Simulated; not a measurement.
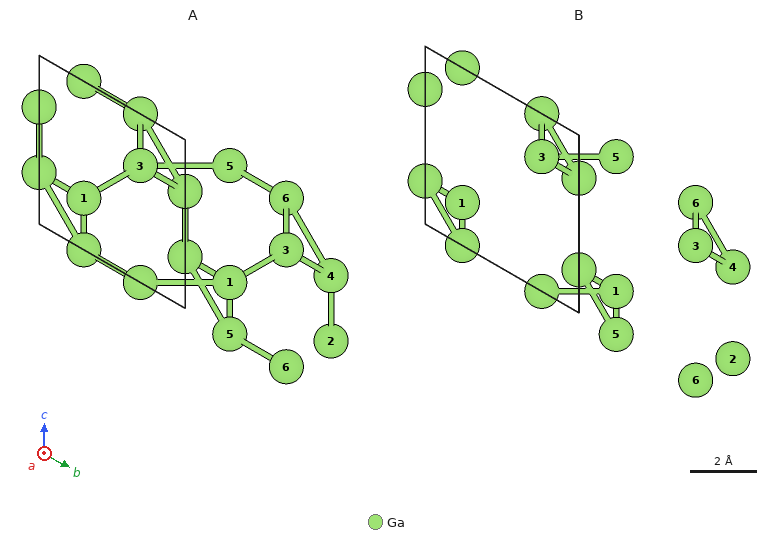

Two geometries of crystalline Ga (a generated structure, set up in Im-3m) (coarse preliminary run), drawn at one scale. One is the start of a relaxation, the other its converged end. The picture is a ball-and-stick view of the cell of the calculation, repeated 1 × 2 × 1 with one cell outlined, seen along the a axis.

The calculation used an electronic-structure code, DFT PBE, scalar-relativistic, plane waves, PAW. (plane-wave cutoff 420 eV; k-point mesh 4 × 4 × 4; occupations gaussian; smearing width 0.1 eV; no spin polarisation; cell and atoms relaxed; force threshold 0.04 eV/Å; at most 70 steps)

### Which geometry has the lower energy?

Structure A is the relaxed one. The energy falls by 7.548 eV per cell of the calculation in 4 accepted moves (5 points after the start). The largest force component goes from 7.5 to 0.035 eV/Å. The pressure goes from 21.25 to 0.00 GPa. The SCF was repeated once at an unchanged geometry on a basis and grid sized afresh for the cell, which shifted the energy by 5.4 meV per cell of the calculation at most. The largest moves relative to the cell, 0.41 Å, are those of Ga1, Ga2, Ga3, Ga4, Ga5 and Ga6. Ga2 goes along [1 0 1]. The volume changes by −14.6 %, with a = b = c 5.773 → 5.477 Å (−5.1 %). Among the contacts that change: Ga1–Ga3 3.440 → 2.452 Å, Ga1–Ga2 2.282 → 2.738 Å. New near contacts form: Ga1–Ga3 (3.44 → 2.45 Å), Ga2–Ga4 (3.44 → 2.45 Å), Ga5–Ga6 (3.44 → 2.45 Å). The space group stays Im-3m (No. 229).

Run time: the PBE cell relaxation behind this (6 atoms in its input) took 20 s on one thread of Arm Neoverse V2, with a peak memory of 0.38 GiB. Command: `dft run input.yaml --threads 1 --pin off --max-ram 2560MiB --backend cpu --events-out ev --progress --plain --runs-dir out`. The host was shared, and the program was a development build.
